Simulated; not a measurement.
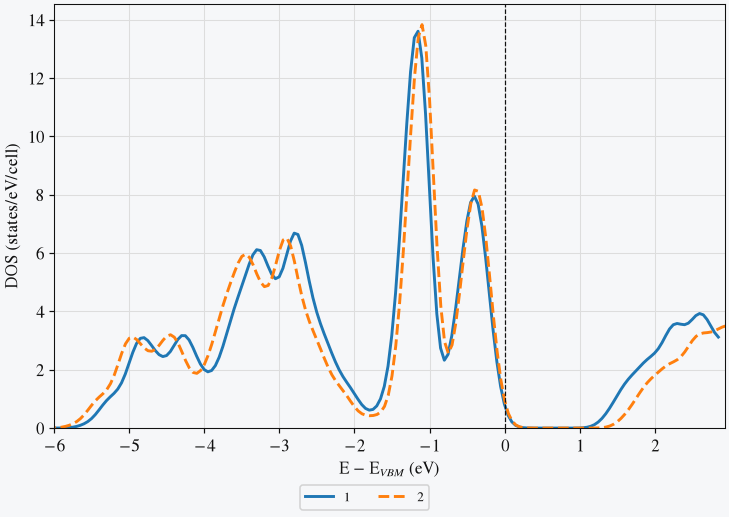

Total densities of states of YCuS2, space group R-3m (No. 166), 4 atoms in the cell, hydrostatic strain +1.5%, by two methods on the same cell. The curves are built from the levels of the k mesh with Gaussians 0.3 eV wide, which also blur the band edges. Each is counted from its own valence-band top.

**Which curve is which? The methods: r2SCAN, PBE.**

1 is PBE; 2 is r2SCAN. PBE gives a gap of 1.30 eV and r2SCAN gives a gap of 1.54 eV.

Settings. PBE: DFT, PBE, plane waves, PAW, no spin polarisation, 8×8×8 k mesh, 420 eV cutoff. r2SCAN: DFT, r2SCAN, plane waves, PAW, no spin polarisation, 8×8×8 k mesh, 500 eV cutoff.

Timing: of two timed runs behind this (inputs of 4 atoms), the shorter took 2.1 s of wall time and the longer 6.5 s, on 4 threads of Arm Neoverse V2. The hosts were shared, so the times are rough. The program was a development build.
